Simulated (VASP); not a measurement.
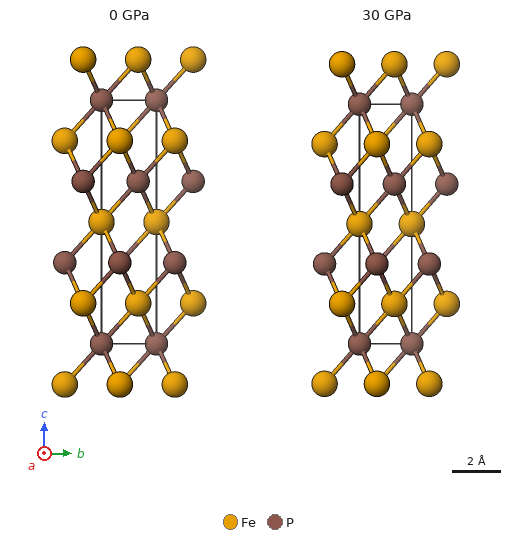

Crystalline FeP (a generated structure, set up in R-3m), relaxed (cell and atoms) at several target pressures. The picture shows the first and the last member. The picture is a ball-and-stick view of the conventional cell (3 times the calculation's cell), seen along the a axis. Lengths and directions refer to the drawn axes.

Computed with VASP 6.6.1: PBE, VASP PAW PBE potentials, recommended. Settings: plane-wave cutoff 600 eV; k-point mesh 9 × 9 × 9; occupations fermi-dirac; smearing width 0.05 eV; collinear spin.

| pressure (GPa) | volume (Å³/atom) | a (Å) | c (Å) |
| --- | --- | --- | --- |
| 0 | 10.915 | 2.702 | 10.361 |
| 2 | ? | ? | ? |
| 5 | 10.657 | 2.674 | 10.327 |
| 10 | 10.430 | 2.648 | 10.304 |
| 20 | 10.049 | 2.607 | 10.247 |
| 30 | 9.736 | 2.573 | 10.192 |

Question: Fill in the missing row.

Answer: Murnaghan's form V = V₀(1 + B′P/B₀)^(−1/B′), with V₀ = 10.915 Å³ from the row at zero pressure, fits the other rows with B₀ = 197 GPa and B′ = 4.80 (largest miss 0.000 Å³). At 2 GPa it gives 10.915 × (1 + 4.80 × 2/197)^(−1/4.80) = 10.807 Å³ per atom. The calculation gives 10.809 Å³/atom (a = 2.690 Å, c = 10.348 Å). The estimate is 0.002 Å³/atom too low. From the first member to the last: Fe–Fe 2.702 → 2.573 Å, Fe–P 2.327 → 2.256 Å.

The whole series:

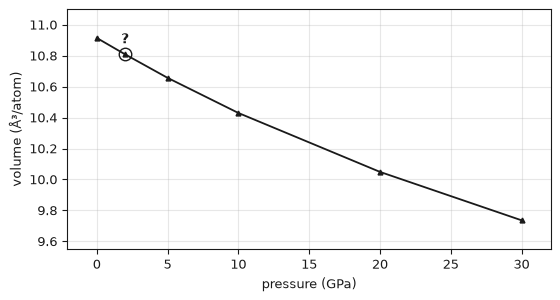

Cost: 6 timed runs behind this (PBE cell relaxation; inputs of 2 atoms) took 5.2 to 13 min of wall time each (median 10 min), on one MPI rank of Intel Xeon Platinum 8175M (Skylake/Cascade Lake). Launch command: `mpirun -np 1 vasp_std > vasp.out`. The hosts were shared, so the times are rough.
